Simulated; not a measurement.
# Two runs on MoF3

System: MoF3 (R-3c, 8 atoms in the cell).
Method of run A: DFT with PBE, PAW plane waves, Ueff = 1.97 eV on Mo d, spin-polarised.

The structure is a generated one, with these elements put on the sites of a known structure type; it need not be a known phase. Text and figures count atoms from 1; the logs count them from 0 in places.

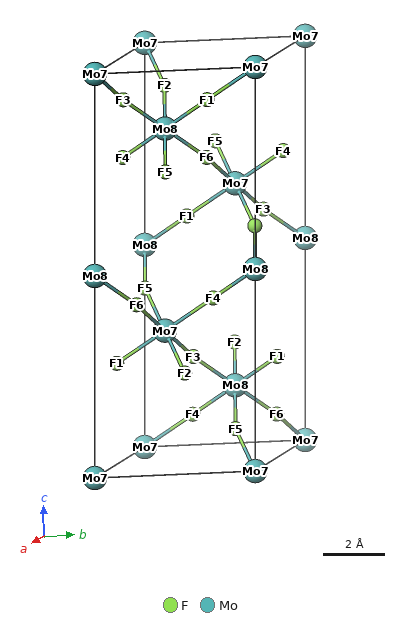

Fig. 1: The structure as given in the input (ball-and-stick view of the cell 3 times as large as that of the calculation, set on its symmetry axes, seen slightly off an axis; atoms are numbered from 1 in the order of the input).

### Input file, run A
```yaml
crystal:
  lattice:
    - [5.474167, 0.0, 0.0]
    - [-2.737083, 4.740769, 0.0]
    - [-2.737083, 1.580253, 4.581152]
  atoms:
    - { symbol: F, position: [0.8103, 0.75, 0.75] }
    - { symbol: F, position: [0.25, 0.3103, 0.75] }
    - { symbol: F, position: [0.6897, 0.1897, 0.75] }
    - { symbol: F, position: [0.1897, 0.25, 0.25] }
    - { symbol: F, position: [0.75, 0.6897, 0.25] }
    - { symbol: F, position: [0.3103, 0.8103, 0.25] }
    - { symbol: Mo, position: [0.0, 0.0, 0.0], spin: -1.5 }
    - { symbol: Mo, position: [0.5, 0.5, 0.5], spin: 1.5 }
kpoints:
  mp_grid: { grid: [4, 4, 4], shift: [0, 0, 0] }
magnetization:
  spin_polarized: true
scf:
  occupations: { method: fermi_dirac }
hamiltonian:
  pseudopotentials: { kind: paw }
  xc: pbe
  hubbard:
    projectors: all-electron-ortho-atomic
    sites: [{ species: Mo, l: d, u_eff: 1.97 }]
    double_counting: amf
basis:
  ecutwfc: 420
output:
  forces: true
  stress: true
  eigenvalues: true
```

Launched with:
```bash
dft run input.yaml --threads 1 --pin off --max-ram 2560MiB --backend cpu --events-out ev --progress --plain --runs-dir out
```

Hardware: 1 thread of Intel Xeon (Granite Rapids), 64 GiB of memory available, shared host.

### Output, shortened to warnings, some set-up lines, iterations and results (run A)
```
Warning: crystal.lattice misses the space group found at crystal.symmetry.tolerance 1.0e-5 in a digit that the deck types, which is why this is a warning: making the lattice exact moves one of its numbers by a whole unit of that number's last typed decimal, or more. The operation that it misses by the most changes a squared length by the fraction 1.47e-6. The run uses the lattice that is a …
Basis set: ecut = 420 eV, 2295 PW (Γ), exchange–correlation on 80×80×80 points (8 copies of the dense FFT grid, shifted against one another)
Symmetry: 6 space group operations
k-points: 14 of 64
Initial density: superposition of atomic densities (chi_scale 0.1, normalization cell, long waves kept (reshape's long-wave potential 0.02 eV rms))
[...]
SCF iter   1: F=—  HF=-14763.092699 eV  |F-HF|=—  |Δ(HF+E_count)|=         —  Δρ=4.37e-2 (↑4.37e-2 ↓4.37e-2)  dr2=5.36e0  dr2_m=5.12e-1  M=-0.000 μB ∫|m|=3.752 μB  β_m=1.00  …
SCF iter   2: F=—  HF=-14763.296887 eV  |F-HF|=—  |Δ(HF+E_count)|=   2.04e-1  Δρ=2.44e-2 (↑2.44e-2 ↓2.44e-2)  dr2=1.25e0  dr2_m=2.18e-1  M=-0.000 μB ∫|m|=4.672 μB  β_m=1.00  …
SCF iter   3: F=—  HF=-14763.617379 eV  |F-HF|=—  |Δ(HF+E_count)|=   3.20e-1  Δρ=1.17e-2 (↑1.17e-2 ↓1.17e-2)  dr2=3.46e-1  dr2_m=3.05e-2  M=0.000 μB ∫|m|=5.000 μB  β_m=1.00  …
SCF iter   4: F=—  HF=-14763.838142 eV  |F-HF|=—  |Δ(HF+E_count)|=   2.21e-1  Δρ=3.54e-3 (↑3.54e-3 ↓3.54e-3)  dr2=4.29e-2  dr2_m=1.59e-3  M=-0.000 μB ∫|m|=5.079 μB  β_m=1.00  …
SCF iter   5: F=—  HF=-14763.965259 eV  |F-HF|=—  |Δ(HF+E_count)|=   1.27e-1  Δρ=1.30e-3 (↑1.30e-3 ↓1.29e-3)  dr2=1.00e-2  dr2_m=3.14e-4  M=-0.000 μB ∫|m|=5.102 μB  β_m=1.00  …
SCF iter   6: F=—  HF=-14764.030624 eV  |F-HF|=—  |Δ(HF+E_count)|=   6.54e-2  Δρ=9.07e-4 (↑9.07e-4 ↓9.07e-4)  dr2=1.74e-3  dr2_m=6.36e-5  M=0.000 μB ∫|m|=5.108 μB  β_m=1.00  …
SCF iter   7: F=—  HF=-14764.065324 eV  |F-HF|=—  |Δ(HF+E_count)|=   3.47e-2  Δρ=5.27e-4 (↑5.27e-4 ↓5.27e-4)  dr2=7.86e-4  dr2_m=2.57e-5  M=0.000 μB ∫|m|=5.114 μB  β_m=0.30  …
SCF iter   8: F=—  HF=-14764.081661 eV  |F-HF|=—  |Δ(HF+E_count)|=   1.63e-2  Δρ=3.15e-4 (↑3.15e-4 ↓3.15e-4)  dr2=2.49e-4  dr2_m=3.84e-5  M=0.000 μB ∫|m|=5.114 μB  β_m=0.65  …
SCF iter   9: F=—  HF=-14764.098641 eV  |F-HF|=—  |Δ(HF+E_count)|=   1.70e-2  Δρ=2.19e-4 (↑2.19e-4 ↓2.19e-4)  dr2=1.07e-4  dr2_m=2.02e-5  M=0.000 μB ∫|m|=5.116 μB  β_m=0.61  …
SCF iter  10: F=—  HF=-14764.098638 eV  |F-HF|=—  |Δ(HF+E_count)|=   3.21e-6  Δρ=9.11e-5 (↑9.11e-5 ↓9.11e-5)  dr2=6.75e-6  dr2_m=6.74e-6  M=0.000 μB ∫|m|=5.115 μB  β_m=0.80  …
SCF iter  11: F=—  HF=-14764.098645 eV  |F-HF|=—  |Δ(HF+E_count)|=   7.80e-6  Δρ=2.64e-5 (↑2.64e-5 ↓2.64e-5)  dr2=1.20e-6  dr2_m=4.93e-7  M=0.000 μB ∫|m|=5.116 μB  β_m=0.90  …
SCF iter  12: F=-14764.098646 eV  HF=-14764.098646 eV  |F-HF|=4.13e-8  |Δ(HF+E_count)|=   9.56e-7  Δρ=2.94e-6 (↑2.94e-6 ↓2.94e-6)  dr2=3.82e-8  dr2_m=2.48e-9  M=-0.000 μB …
SCF 1 converged in 12 iterations: F = -14764.098646 eV  dr2 = 3.82e-8
SCF converged after 12 iterations
Magnetization: -0.0000 μB (35.0000 up, 35.0000 down)
Absolute magnetization: 5.1139 μB (∫|ρ↑−ρ↓|, with the PAW one-centre terms)
Spin contamination: 2.6296 ħ² per cell (⟨S²⟩ above its minimum at these occupations)
Per-site moments (μB) at R_I (Å): [(-1.1306103922926423e-9, 0.8164848451982561), (-1.1306104434434003e-9, 0.8164848451982561), (-1.1306105269231559e-9, 0.8164848451982561), (-1.1306105153370951e-9, 0.816484845198256), (-1.1306102864478552e-9, 0.816484845198256), (-1.1306103565584663e-9, …
Free energy (F): -14764.098646 eV
Harris-Foulkes:  -14764.098646 eV  (|F-HF|=4.13e-8)
Internal energy: -14764.098620 eV  (E = F + TS)
E sigma→0 (E₀):  -14764.098633 eV
Entropy (-TS):   -0.000026 eV (-0.003 meV/atom)
Fermi energy:    7.688570 eV
--- Per-component energies (eV) ---
  E_band       = -747.095307
  E_kinetic    = 2128.259170
  E_local      = -7422.884796  (includes V_loc(G=0)·N_el)
  E_nonlocal   = 735.291865
  E_hartree    = 2785.625691
  E_xc         = -842.443650
  E_vxc        = -1067.039892  (∫ρ·V_xc dr)
  E_hubbard    = -1.285860  (on-site DFT+U / exact-exchange correction)
  E_vhub       = -2.571723  (the Hubbard potential's part of the band-sum identity)
  E_paw        = -7610.552234  (= ΣΔE_a)
  E_vpaw       = -689.422777  (= ΣTr[D̂ρ^β])
  E_aug_tail   = 0.012821  (compensation charges beyond the density's cutoff)
  E_ewald      = -4536.121627
  E_smearing   = -0.000026  (= −TS)
  E_closure    = -0.000000  (closes the sum)
  Σ components = -14764.098646   (vs F -14764.098646, Δ=0.00e0)
DFT+U double counting: amf (around mean field; hamiltonian.hubbard.double_counting)
--- Forces (eV/Å), atoms counted from 1 ---
  atom   1  F      0.45337244    -0.00000006    -0.00000003
  atom   2  F     -0.22668617     0.39263208     0.00000014
  atom   3  F     -0.22668627    -0.39263202    -0.00000015
  atom   4  F     -0.45337244     0.00000006     0.00000003
  atom   5  F      0.22668617    -0.39263208    -0.00000014
  atom   6  F      0.22668627     0.39263202     0.00000015
  atom   7  Mo     0.00000000     0.00000000     0.00000000
  atom   8  Mo    -0.00000000    -0.00000000     0.00000000
  max |Σ_I F_I| component: 5.55e-17 eV/Å
--- Stress (GPa, compression-positive) ---
       15.192050      -0.000000       0.000000
        0.000000      15.192050      -0.000000
        0.000000      -0.000000      15.310645
  P = ⅓ Tr σ = 15.2316 GPa (152.316 kbar)
Occupation matrices written to [file]
```

The input of run B differs as follows (lines with − go, lines with + come):
```diff
-  hubbard:
-    projectors: all-electron-ortho-atomic
-    sites: [{ species: Mo, l: d, u_eff: 1.97 }]
-    double_counting: amf
+  hubbard: { sites: [{ species: Mo, l: d, u_eff: 6.0 }], double_counting: fll }
```

Predict how the results change.

The total energies belong to different models, so their difference says nothing on which is more stable or more accurate. The pressure goes from 15.23 to 20.65 GPa. The largest force goes from 0.453 to 0.659 eV/Å. On the same kind of shared host run B took about 1.9 times as long.

### Output, shortened to warnings, some set-up lines, iterations and results (run B)
```
Warning: crystal.lattice misses the space group found at crystal.symmetry.tolerance 1.0e-5 in a digit that the deck types, which is why this is a warning: making the lattice exact moves one of its numbers by a whole unit of that number's last typed decimal, or more. The operation that it misses by the most changes a squared length by the fraction 1.47e-6. The run uses the lattice that is a …
Basis set: ecut = 420 eV, 2295 PW (Γ), exchange–correlation on 80×80×80 points (8 copies of the dense FFT grid, shifted against one another)
Symmetry: 6 space group operations
k-points: 14 of 64
Initial density: superposition of atomic densities (chi_scale 0.1, normalization cell, long waves kept (reshape's long-wave potential 0.02 eV rms))
[...]
SCF iter   1: F=—  HF=-14750.569453 eV  |F-HF|=—  |Δ(HF+E_count)|=         —  Δρ=4.90e-2 (↑4.90e-2 ↓4.90e-2)  dr2=4.36e0  dr2_m=1.23e0  M=-0.000 μB ∫|m|=5.261 μB  β_m=1.00  …
SCF iter   2: F=—  HF=-14753.134767 eV  |F-HF|=—  |Δ(HF+E_count)|=    2.57e0  Δρ=2.18e-2 (↑2.18e-2 ↓2.18e-2)  dr2=1.06e0  dr2_m=9.03e-2  M=0.000 μB ∫|m|=5.742 μB  β_m=1.00  …
SCF iter   3: F=—  HF=-14754.511155 eV  |F-HF|=—  |Δ(HF+E_count)|=    1.38e0  Δρ=1.14e-2 (↑1.14e-2 ↓1.14e-2)  dr2=3.30e-1  dr2_m=7.85e-3  M=0.000 μB ∫|m|=5.803 μB  β_m=1.00  …
SCF iter   4: F=—  HF=-14755.333748 eV  |F-HF|=—  |Δ(HF+E_count)|=   8.23e-1  Δρ=3.80e-3 (↑3.80e-3 ↓3.80e-3)  dr2=4.16e-2  dr2_m=9.56e-4  M=0.000 μB ∫|m|=5.802 μB  β_m=0.30  …
SCF iter   5: F=—  HF=-14755.775493 eV  |F-HF|=—  |Δ(HF+E_count)|=   4.42e-1  Δρ=1.28e-3 (↑1.28e-3 ↓1.28e-3)  dr2=5.67e-3  dr2_m=6.71e-4  M=0.000 μB ∫|m|=5.799 μB  β_m=1.00  …
[... 7 lines ...]
SCF iter  13: F=—  HF=-14756.248661 eV  |F-HF|=—  |Δ(HF+E_count)|=   7.82e-7  Δρ=3.52e-5 (↑3.52e-5 ↓3.52e-5)  dr2=3.49e-6  dr2_m=1.82e-8  M=0.000 μB ∫|m|=5.767 μB  β_m=0.80  …
SCF iter  14: F=—  HF=-14756.248660 eV  |F-HF|=—  |Δ(HF+E_count)|=   6.69e-7  Δρ=8.82e-6 (↑8.82e-6 ↓8.82e-6)  dr2=4.38e-7  dr2_m=2.08e-9  M=0.000 μB ∫|m|=5.767 μB  β_m=0.89  …
SCF iter  15: F=-14756.248660 eV  HF=-14756.248660 eV  |F-HF|=2.47e-9  |Δ(HF+E_count)|=   1.44e-8  Δρ=2.13e-6 (↑2.13e-6 ↓2.13e-6)  dr2=2.33e-8  dr2_m=5.76e-10  M=0.000 μB …
SCF 1 converged in 15 iterations: F = -14756.248660 eV  dr2 = 2.33e-8
SCF iter   1: F=—  HF=-14756.248660 eV  |F-HF|=—  |Δ(HF+E_count)|=         —  Δρ=2.14e-6 (↑2.14e-6 ↓2.13e-6)  dr2=2.33e-8  dr2_m=5.76e-10  M=0.000 μB ∫|m|=5.767 μB  …
preconditioner: auto → Resta (q_TF=auto, 2.498 Å⁻¹)  ε∞=3.6  [insulator: Δε(μ)=5.211 eV  Ē_g=15.550 eV  σ=0.100 eV  W_gap=1.00  n_scr=26 (ndim 8)  ℏωp=25.0 eV  f_vac=0.270  D(μ)=0.00/eV (n_scr^D=0)  ε∞_Penn≈3.6]
spin=Collinear: Resta preconditioning applied to the charge; magnetization (m = ρ↑ − ρ↓) channel mixes plain (no charge-response kernel on spin).
an SCF along what the orbitals of the run's state read of its open shells (or to have them read: on a GPU, or by another smearing), with 4 of the crystal's symmetry operations given up (36 k-points in place of 14), reached no lower state that the run goes on to. This is no proof of a minimum
SCF converged after 15 iterations
Magnetization: 0.0000 μB (35.0000 up, 35.0000 down)
Absolute magnetization: 5.7632 μB (∫|ρ↑−ρ↓|, with the PAW one-centre terms)
Spin contamination: 2.9445 ħ² per cell (⟨S²⟩ above its minimum at these occupations)
Per-site moments (μB) at R_I (Å): [(-1.3282240133407315e-9, 0.8164848451982561), (-1.3282242684175303e-9, 0.8164848451982561), (-1.3282242966256332e-9, 0.8164848451982561), (-1.3282242382749629e-9, 0.816484845198256), (-1.3282241161921571e-9, 0.816484845198256), (-1.3282240247854436e-9, …
Free energy (F): -14756.248660 eV
Harris-Foulkes:  -14756.248660 eV  (|F-HF|=2.47e-9)
Internal energy: -14756.248660 eV  (E = F + TS)
E sigma→0 (E₀):  -14756.248660 eV
Fermi energy:    7.374527 eV
--- Per-component energies (eV) ---
  E_band       = -757.930643
  E_kinetic    = 2130.841226
  E_local      = -7421.788588  (includes V_loc(G=0)·N_el)
  E_nonlocal   = 735.118332
  E_hartree    = 2784.519406
  E_xc         = -843.157960
  E_vxc        = -1067.909807  (∫ρ·V_xc dr)
  E_hubbard    = 5.902293  (on-site DFT+U / exact-exchange correction)
  E_vhub       = -12.727276  (the Hubbard potential's part of the band-sum identity)
  E_paw        = -7611.574629  (= ΣΔE_a)
  E_vpaw       = -690.519438  (= ΣTr[D̂ρ^β])
  E_aug_tail   = 0.012888  (compensation charges beyond the density's cutoff)
  E_ewald      = -4536.121627
  E_smearing   = -0.000000  (= −TS)
  E_closure    = 0.000000  (closes the sum)
  Σ components = -14756.248660   (vs F -14756.248660, Δ=0.00e0)
--- Forces (eV/Å), atoms counted from 1 ---
  atom   1  F      0.65940983    -0.00000004    -0.00000002
  atom   2  F     -0.32970488     0.57106568     0.00000022
  atom   3  F     -0.32970495    -0.57106564    -0.00000019
  atom   4  F     -0.65940983     0.00000004     0.00000002
  atom   5  F      0.32970488    -0.57106568    -0.00000022
  atom   6  F      0.32970495     0.57106564     0.00000019
  atom   7  Mo     0.00000000     0.00000000     0.00000000
[...]
```

### The two runs side by side

```tsv
quantity	run A	run B
outcome	converged	converged
free energy per atom (eV)	−1845.5123	−1844.5311
net moment of the cell (μB)	0.00	0.00
absolute moment of the cell (μB)	5.11	5.76
pressure (GPa)	15.23	20.65
largest force (eV/Å)	0.453	0.659
SCF iterations	12	–
irreducible k-points	14	14
plane waves at Γ	2295	2295
gap on the mesh (eV)	–	5.21
wall time (shared host)	9.9 s	19 s
```

For both runs: Warnings: the structure was made exactly symmetric. For run A: The cell is under a pressure of 15.2 GPa at this level, so it is not at its volume of zero pressure. For run B: The cell is under a pressure of 21 GPa at this level, so it is not at its volume of zero pressure.
